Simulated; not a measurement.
Run report: Cd32O32, single-point calculation

- system: Cd32O32 (64 atoms in the cell)
- method: DFT, r2SCAN, PAW, plane waves

The structure was built on a prototype by a generator.

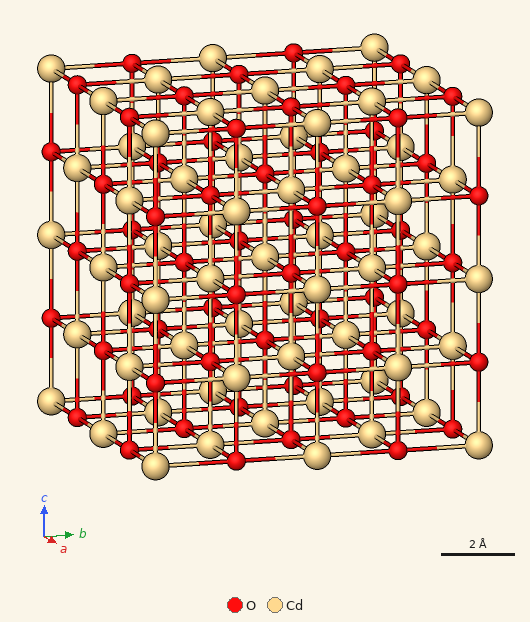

The structure as given in the input (ball-and-stick view of the cell of the calculation, seen slightly off an axis). Near neighbours in the crystal (not all of them lie inside the picture): O has 6 Cd at 2.35 Å; Cd has 6 O at 2.35 Å.

## Input file
```yaml
crystal:
  lattice:
    - [9.381147, 0.000000, 0.000000]
    - [0.000000, 9.381147, 0.000000]
    - [0.000000, 0.000000, 9.381147]
  atoms:
    - { symbol: O, position: [0.250000, 0.000000, 0.000000] }
    - { symbol: O, position: [0.250000, 0.000000, 0.500000] }
    - { symbol: O, position: [0.250000, 0.500000, 0.000000] }
    - { symbol: O, position: [0.250000, 0.500000, 0.500000] }
    - { symbol: O, position: [0.750000, 0.000000, 0.000000] }
    - { symbol: O, position: [0.750000, 0.000000, 0.500000] }
    - { symbol: O, position: [0.750000, 0.500000, 0.000000] }
    - { symbol: O, position: [0.750000, 0.500000, 0.500000] }
    - { symbol: O, position: [0.000000, 0.250000, 0.000000] }
    - { symbol: O, position: [0.000000, 0.250000, 0.500000] }
    - { symbol: O, position: [0.000000, 0.750000, 0.000000] }
    - { symbol: O, position: [0.000000, 0.750000, 0.500000] }
    - { symbol: O, position: [0.500000, 0.250000, 0.000000] }
    - { symbol: O, position: [0.500000, 0.250000, 0.500000] }
    - { symbol: O, position: [0.500000, 0.750000, 0.000000] }
    - { symbol: O, position: [0.500000, 0.750000, 0.500000] }
    - { symbol: O, position: [0.000000, 0.000000, 0.250000] }
    - { symbol: O, position: [0.000000, 0.000000, 0.750000] }
    - { symbol: O, position: [0.000000, 0.500000, 0.250000] }
    - { symbol: O, position: [0.000000, 0.500000, 0.750000] }
    - { symbol: O, position: [0.500000, 0.000000, 0.250000] }
    - { symbol: O, position: [0.500000, 0.000000, 0.750000] }
    - { symbol: O, position: [0.500000, 0.500000, 0.250000] }
    - { symbol: O, position: [0.500000, 0.500000, 0.750000] }
    - { symbol: O, position: [0.250000, 0.250000, 0.250000] }
    - { symbol: O, position: [0.250000, 0.250000, 0.750000] }
    - { symbol: O, position: [0.250000, 0.750000, 0.250000] }
    - { symbol: O, position: [0.250000, 0.750000, 0.750000] }
    - { symbol: O, position: [0.750000, 0.250000, 0.250000] }
    - { symbol: O, position: [0.750000, 0.250000, 0.750000] }
    - { symbol: O, position: [0.750000, 0.750000, 0.250000] }
    - { symbol: O, position: [0.750000, 0.750000, 0.750000] }
    - { symbol: Cd, position: [0.000000, 0.000000, 0.000000] }
    - { symbol: Cd, position: [0.000000, 0.000000, 0.500000] }
    - { symbol: Cd, position: [0.000000, 0.500000, 0.000000] }
    - { symbol: Cd, position: [0.000000, 0.500000, 0.500000] }
    - { symbol: Cd, position: [0.500000, 0.000000, 0.000000] }
    - { symbol: Cd, position: [0.500000, 0.000000, 0.500000] }
    - { symbol: Cd, position: [0.500000, 0.500000, 0.000000] }
    - { symbol: Cd, position: [0.500000, 0.500000, 0.500000] }
    - { symbol: Cd, position: [0.250000, 0.250000, 0.000000] }
    - { symbol: Cd, position: [0.250000, 0.250000, 0.500000] }
    - { symbol: Cd, position: [0.250000, 0.750000, 0.000000] }
    - { symbol: Cd, position: [0.250000, 0.750000, 0.500000] }
    - { symbol: Cd, position: [0.750000, 0.250000, 0.000000] }
    - { symbol: Cd, position: [0.750000, 0.250000, 0.500000] }
    - { symbol: Cd, position: [0.750000, 0.750000, 0.000000] }
    - { symbol: Cd, position: [0.750000, 0.750000, 0.500000] }
    - { symbol: Cd, position: [0.250000, 0.000000, 0.250000] }
    - { symbol: Cd, position: [0.250000, 0.000000, 0.750000] }
    - { symbol: Cd, position: [0.250000, 0.500000, 0.250000] }
    - { symbol: Cd, position: [0.250000, 0.500000, 0.750000] }
    - { symbol: Cd, position: [0.750000, 0.000000, 0.250000] }
    - { symbol: Cd, position: [0.750000, 0.000000, 0.750000] }
    - { symbol: Cd, position: [0.750000, 0.500000, 0.250000] }
    - { symbol: Cd, position: [0.750000, 0.500000, 0.750000] }
    - { symbol: Cd, position: [0.000000, 0.250000, 0.250000] }
    - { symbol: Cd, position: [0.000000, 0.250000, 0.750000] }
    - { symbol: Cd, position: [0.000000, 0.750000, 0.250000] }
    - { symbol: Cd, position: [0.000000, 0.750000, 0.750000] }
    - { symbol: Cd, position: [0.500000, 0.250000, 0.250000] }
    - { symbol: Cd, position: [0.500000, 0.250000, 0.750000] }
    - { symbol: Cd, position: [0.500000, 0.750000, 0.250000] }
    - { symbol: Cd, position: [0.500000, 0.750000, 0.750000] }
kpoints:
  mp_grid: { grid: [1, 1, 1] }
hamiltonian:
  xc: r2scan
scf:
  occupations: { method: fermi_dirac, width: 0.01 }
output:
  forces: true
  eigenvalues: true
  populations: true
  eigenstates: { kpoints: [[0, 0, 0]], e_range: [-6.0, 6.0], localisation: true }
  write_density: true
  write_potential: true
  elf: true
  volumetric_format: npy
```

Run on 8 threads of Arm Neoverse-V2, 18 GiB of memory available, shared host.

Run as:
```bash
dft run in.yaml --threads 8 --pin off --max-ram 17100MiB --runs-dir r --events-out ev --progress --plain
```

## What the program printed
```
Pseudopotentials: kind: paw
Functional definition: r2SCAN
  parameter k0 = 0.174
  parameter k1 = 0.065
  parameter a1 = 4.9479
  exchange = r2scan_x(k0 = k0, k1 = k1, a1 = a1)
  correlation = r2scan_c
Crystal: 64 atoms, lattice volume = 825.596 Å³
Basis set: ecut = 500 eV, 20863 PW (Γ), exchange–correlation on 288×288×288 points (64 copies of the dense FFT grid, shifted against one another)
Bands: 500, of which v1, the nominal top of the filled ones, is band 416 counted from 1 (415 counted from 0)
Symmetry: 1536 space group operations
Space group: Fm-3m (ITA 225), of the structure as read, at distance tolerance 9.4e-5 Å
k-points: 1
Non-local potential: O, projectors of the file, l = 0: 2, l = 1: 2, l = 2: 1
Non-local potential: Cd, projectors of the file, l = 0: 3, l = 1: 2, l = 2: 2, l = 3: 1
PAW form: soft (Blöchl's): semilocal exchange-correlation on the pseudo side does not see the compensation charge
PAW frozen core: O, regenerated for the run's functional (the file was generated under x = pbe(κ = 0.804, μ = 0.2195149727645171), c = pbe(β = 0.06672455060314922))
PAW frozen core: Cd, regenerated for the run's functional (the file was generated under x = pbe(κ = 0.804, μ = 0.2195149727645171), c = pbe(β = 0.06672455060314922))
PAW one-centre angular grid: O, 302 points (default); XC on 160 Gauss nodes
PAW one-centre angular grid: Cd, 590 points (default); XC on 160 Gauss nodes
Initial density: superposition of atomic densities (neutral atoms: chi_scale 0, normalization atom), corrected by the library's trained network
Initial wavefunctions: pseudopotential atomic-orbital guess
Functional: x = r2scan, c = r2scan; τ floored in thin density (d = 2e-4 eV/Å³)
SCF iter   1: F=—  HF=-282772.415081 eV  |F-HF|=—  |Δ(HF+E_count)|=         —  Δρ=1.37e-2  dr2=1.51e0  dr2_τ=1.95e0  ethr=1.77e-3  ⟨swp⟩=5.0  Hψ=1597  notcnv=0  defer=6
preconditioner: auto → Resta (q_TF=auto, 2.732 Å⁻¹)  ε∞=5.5  [insulator: Δε(μ)=0.199 eV  Ē_g=14.675 eV  σ=0.010 eV  W_gap=1.00  n_scr=256 (ndim 8)  ℏωp=31.0 eV  f_vac=0.000  D(μ)=0.05/eV (n_scr^D=0)  ε∞_Penn≈5.5]
SCF iter   2: F=—  HF=-282772.911030 eV  |F-HF|=—  |Δ(HF+E_count)|=   4.96e-1  Δρ=7.03e-3  dr2=2.48e-1  dr2_τ=5.17e-2  ethr=1.82e-4  ⟨swp⟩=2.0  Hψ=870  notcnv=0  defer=77
SCF iter   3: F=—  HF=-282772.910093 eV  |F-HF|=—  |Δ(HF+E_count)|=   9.37e-4  Δρ=2.46e-3  dr2=3.29e-2  dr2_τ=4.27e-3  ethr=2.99e-5  ⟨swp⟩=2.0  Hψ=526  notcnv=0  defer=77
SCF iter   4: F=—  HF=-282772.909607 eV  |F-HF|=—  |Δ(HF+E_count)|=   4.86e-4  Δρ=3.70e-4  dr2=6.20e-4  dr2_τ=1.55e-4  ethr=3.95e-6  ⟨swp⟩=2.0  Hψ=526  notcnv=0  defer=77
SCF iter   5: F=—  HF=-282772.909330 eV  |F-HF|=—  |Δ(HF+E_count)|=   2.76e-4  Δρ=1.14e-4  dr2=8.39e-5  dr2_τ=7.03e-6  ethr=7.45e-8  ⟨swp⟩=2.0  Hψ=679  notcnv=0  defer=77
SCF iter   6: F=—  HF=-282772.910928 eV  |F-HF|=—  |Δ(HF+E_count)|=   1.60e-3  Δρ=2.93e-5  dr2=6.62e-6  dr2_τ=6.04e-7  ethr=1.01e-8  ⟨swp⟩=2.0  Hψ=711  notcnv=0  defer=77
SCF iter   7: F=-282772.910928 eV  HF=-282772.910928 eV  |F-HF|=1.29e-8  |Δ(HF+E_count)|=   2.59e-7  Δρ=3.28e-6  dr2=5.77e-8  dr2_τ=6.63e-9  ethr=1.20e-11  ⟨swp⟩=13.0  Hψ=3822  notcnv=0
SCF 1 converged in 7 iterations: F = -282772.910928 eV  dr2 = 5.77e-8
  greatest PAW one-centre occupation: 1.002 electrons in one spin orbital (limit 2), on the Cd atom at site 63 (counted from 0), in its partial waves of l = 1
NSCF: frozen V_eff on 1 k-points
SCF converged after 7 iterations
Free energy (F): -282772.910928 eV
Harris-Foulkes:  -282772.910928 eV  (|F-HF|=1.29e-8)
Internal energy: -282772.904280 eV  (E = F + TS)
E sigma→0 (E₀):  -282772.907604 eV
Entropy (-TS):   -0.006647 eV (-0.104 meV/atom)
Fermi energy:    12.566246 eV
--- Per-component energies (eV) ---
  E_band       = -12099.480008
  E_kinetic    = 21829.066338
  E_local      = -96964.174625  (includes V_loc(G=0)·N_el)
  E_nonlocal   = 2705.866915
  E_hartree    = 45027.082692
  E_xc         = -7737.247736
  E_vxc        = -11234.600690  (∫ρ·V_xc dr)
  E_paw        = -136580.121445  (= ΣΔE_a)
  E_vpaw       = -19248.347499  (= ΣTr[D̂ρ^β])
  E_aug_tail   = 0.033410  (compensation charges beyond the density's cutoff)
  E_vtau       = 758.572137  (kinetic-family band-sum trace: ∫τ·v_τ [+ j·A + Jᵃ·Aᵃ] dr)
  E_ewald      = -111034.315058
  E_core_change = -19.094771  (= ΣΔE_core)
  E_smearing   = -0.006647  (= −TS)
  E_closure    = 0.000000  (closes the sum)
  Σ components = -282772.910928   (vs F -282772.910928, Δ=0.00e0)
--- Forces (eV/Å), atoms counted from 1 ---
  atom   1  O      0.00000000     0.00000000     0.00000000
  atom   2  O      0.00000000     0.00000000     0.00000000
  atom   3  O      0.00000000    -0.00000000    -0.00000000
  atom   4  O      0.00000000    -0.00000000     0.00000000
  atom   5  O     -0.00000000    -0.00000000    -0.00000000
  atom   6  O     -0.00000000    -0.00000000     0.00000000
  atom   7  O     -0.00000000    -0.00000000     0.00000000
  atom   8  O     -0.00000000    -0.00000000     0.00000000
  atom   9  O     -0.00000000     0.00000000    -0.00000000
  atom  10  O      0.00000000     0.00000000     0.00000000
  atom  11  O      0.00000000     0.00000000     0.00000000
  atom  12  O      0.00000000    -0.00000000    -0.00000000
  atom  13  O     -0.00000000     0.00000000    -0.00000000
  atom  14  O     -0.00000000     0.00000000    -0.00000000
  atom  15  O     -0.00000000     0.00000000    -0.00000000
  atom  16  O     -0.00000000    -0.00000000     0.00000000
  atom  17  O     -0.00000000     0.00000000     0.00000000
  atom  18  O     -0.00000000     0.00000000     0.00000000
  atom  19  O     -0.00000000    -0.00000000     0.00000000
  atom  20  O     -0.00000000     0.00000000    -0.00000000
  atom  21  O     -0.00000000    -0.00000000     0.00000000
  atom  22  O     -0.00000000     0.00000000    -0.00000000
  atom  23  O     -0.00000000    -0.00000000     0.00000000
  atom  24  O     -0.00000000    -0.00000000    -0.00000000
  atom  25  O      0.00000000     0.00000000     0.00000000
  atom  26  O      0.00000000     0.00000000    -0.00000000
  atom  27  O     -0.00000000    -0.00000000    -0.00000000
  atom  28  O      0.00000000     0.00000000    -0.00000000
  atom  29  O     -0.00000000     0.00000000     0.00000000
  atom  30  O     -0.00000000     0.00000000     0.00000000
  atom  31  O     -0.00000000    -0.00000000    -0.00000000
  atom  32  O     -0.00000000    -0.00000000     0.00000000
  atom  33  Cd     0.00000000    -0.00000000     0.00000000
  atom  34  Cd     0.00000000     0.00000000    -0.00000000
  atom  35  Cd     0.00000000     0.00000000    -0.00000000
  atom  36  Cd     0.00000000     0.00000000    -0.00000000
  atom  37  Cd     0.00000000     0.00000000     0.00000000
  atom  38  Cd     0.00000000     0.00000000     0.00000000
  atom  39  Cd     0.00000000     0.00000000     0.00000000
  atom  40  Cd     0.00000000     0.00000000    -0.00000000
  atom  41  Cd     0.00000000     0.00000000    -0.00000000
  atom  42  Cd     0.00000000     0.00000000     0.00000000
  atom  43  Cd     0.00000000     0.00000000    -0.00000000
  atom  44  Cd     0.00000000     0.00000000     0.00000000
  atom  45  Cd     0.00000000     0.00000000     0.00000000
  atom  46  Cd     0.00000000     0.00000000     0.00000000
  atom  47  Cd     0.00000000     0.00000000     0.00000000
  atom  48  Cd     0.00000000     0.00000000    -0.00000000
  atom  49  Cd     0.00000000     0.00000000     0.00000000
  atom  50  Cd     0.00000000     0.00000000     0.00000000
  atom  51  Cd     0.00000000     0.00000000    -0.00000000
  atom  52  Cd     0.00000000     0.00000000    -0.00000000
  atom  53  Cd     0.00000000     0.00000000     0.00000000
  atom  54  Cd     0.00000000     0.00000000     0.00000000
  atom  55  Cd     0.00000000     0.00000000     0.00000000
  atom  56  Cd     0.00000000     0.00000000     0.00000000
  atom  57  Cd     0.00000000     0.00000000    -0.00000000
  atom  58  Cd     0.00000000     0.00000000     0.00000000
  atom  59  Cd     0.00000000     0.00000000    -0.00000000
  atom  60  Cd     0.00000000     0.00000000     0.00000000
  atom  61  Cd     0.00000000     0.00000000     0.00000000
  atom  62  Cd     0.00000000     0.00000000    -0.00000000
  atom  63  Cd     0.00000000     0.00000000    -0.00000000
  atom  64  Cd     0.00000000     0.00000000    -0.00000000
  max |Σ_I F_I| component: 6.25e-26 eV/Å
--- Band table (eV) ---
  k-point 0: bands = ["-90.6721", "-90.6714", "-90.6714", "-90.6714", "-90.6714", "-90.6714", "-90.6714", "-90.6711", "-90.6711", "-90.6711", ... 290 levels left out ..., "6.2264", "6.2264", "6.2264", "6.2264", "6.2264", "6.2267", "6.2267", "6.2267", "6.2267", "6.2267", "6.2267", "6.4628", "6.4628", "6.4628", "6.4628", "6.4628", "6.4628", "6.5684", "6.5684", "6.5684", "8.1551", "8.1551", "8.1551", "8.6455", "8.6455", "8.6455", "8.6455", "9.1900", "9.1900",
      "9.1900", "9.1900", "9.1900", "9.1900", "9.1900", "9.1900", "9.1900", "9.1900", "9.1900", "9.1900", "9.4686", "9.4686", "9.4686", "9.4686", "9.4686", "9.4686", "9.4686", "9.4686", "9.4686", "9.4686", "9.4686", "9.4686", "9.7086", "9.7086", "9.7086", "9.7086", "9.7086", "9.7086", "10.1487", "10.1487", "10.1487", "10.1487", "10.1487", "10.1487", "10.3527", "10.3527", "10.3527", "10.3527", "10.3527", "10.3527",
      "10.3527", "10.3527", "10.3527", "10.3527", "10.3527", "10.3527", "10.6615", "10.6615", "10.6615", "10.6615", "10.6615", "10.6615", "10.8236", "10.8236", "10.8236", "10.8236", "10.8236", "10.8236", "10.8236", "10.8236", "10.8236", "10.8236", "10.8236", "10.8236", "11.1164", "11.1164", "11.1164", "12.3957", "12.3957", "12.3957", "12.3957", "12.3957", "12.3957", "12.3957", "12.3957", "12.3957", "12.3957", "12.3957", "12.3957", "12.5104",
      "12.5104", "12.5104", "12.5104", "12.5104", "12.5104", "12.5104", "12.5104", "12.6010", "16.6115", "16.6115", "16.6115", "16.6115", "16.6115", "16.6115", "17.1154", "17.1154", "17.1154", "17.5556", "17.5556", "17.5556", "17.5556", "18.3280", "18.3280", "18.3280", "18.3280", "18.3280", "18.3280", "18.3280", "18.3280", "18.3280", "18.3280", "18.3280", "18.3280", "19.2508", "19.2508", "19.2508", "19.2508", "19.2508", "19.2508", "20.5928",
      "20.5928", "20.5928", "20.5928", "21.8032", "21.8032", "21.8032", "21.8032", "21.8032", "21.8032", "21.8032", "21.8032", "21.8032", "21.8032", "21.8032", "21.8032", "21.8155", "21.8155", "21.8155", "22.1622", "22.1622", "22.1622", "22.1622", "22.1622", "22.1622", "22.1622", "22.1622", "22.1622", "22.1622", "22.1622", "22.1622", "22.6392", "22.6392", "22.6392", "22.6392", "22.6392", "22.6392", "22.6392", "22.6392", "22.6392", "22.6392",
      "22.6392", "22.6392", "24.1332", "24.1332", "24.1332", "24.1332", "24.1332", "24.1332", "24.1459", "24.1459", "24.1459"]
--- Löwdin populations: 64 sites ---
  site symbol       q [e]
     0      O      7.2337
     1      O      7.2337
     2      O      7.2337
     3      O      7.2337
     4      O      7.2337
     5      O      7.2337
     6      O      7.2337
     7      O      7.2337
     8      O      7.2337
     9      O      7.2337
    10      O      7.2337
    11      O      7.2337
    12      O      7.2337
    13      O      7.2337
    14      O      7.2337
    15      O      7.2337
    16      O      7.2337
    17      O      7.2337
    18      O      7.2337
    19      O      7.2337
    20      O      7.2337
    21      O      7.2337
    22      O      7.2337
    23      O      7.2337
    24      O      7.2337
    25      O      7.2337
    26      O      7.2337
    27      O      7.2337
    28      O      7.2337
    29      O      7.2337
    30      O      7.2337
    31      O      7.2337
    32     Cd     18.6041
    33     Cd     18.6041
    34     Cd     18.6041
    35     Cd     18.6041
    36     Cd     18.6041
    37     Cd     18.6041
    38     Cd     18.6041
    39     Cd     18.6041
    40     Cd     18.6041
    41     Cd     18.6041
    42     Cd     18.6041
    43     Cd     18.6041
    44     Cd     18.6041
    45     Cd     18.6041
    46     Cd     18.6041
    47     Cd     18.6041
    48     Cd     18.6041
    49     Cd     18.6041
    50     Cd     18.6041
    51     Cd     18.6041
    52     Cd     18.6041
    53     Cd     18.6041
    54     Cd     18.6041
    55     Cd     18.6041
    56     Cd     18.6041
    57     Cd     18.6041
    58     Cd     18.6041
    59     Cd     18.6041
    60     Cd     18.6041
    61     Cd     18.6041
    62     Cd     18.6041
    63     Cd     18.6041
  spilling = 0.006239 (of n_electrons = 832.000000)
```

## Summary

| quantity | value |
| --- | --- |
| outcome | converged |
| space group (tolerance 0.01 Å) | Fm-3m (225) |
| electrons treated | 832 |
| free energy | −282772.9109 eV |
| Fermi energy | 12.566 eV |
| largest force (length of the vector) | under 0.001 eV/Å |
| wall time | 19 s (CPU time 2.3 min) |
| peak memory | 3.6 GiB |

The k-point mesh is coarse for a cell of this size, so the results may not be converged.
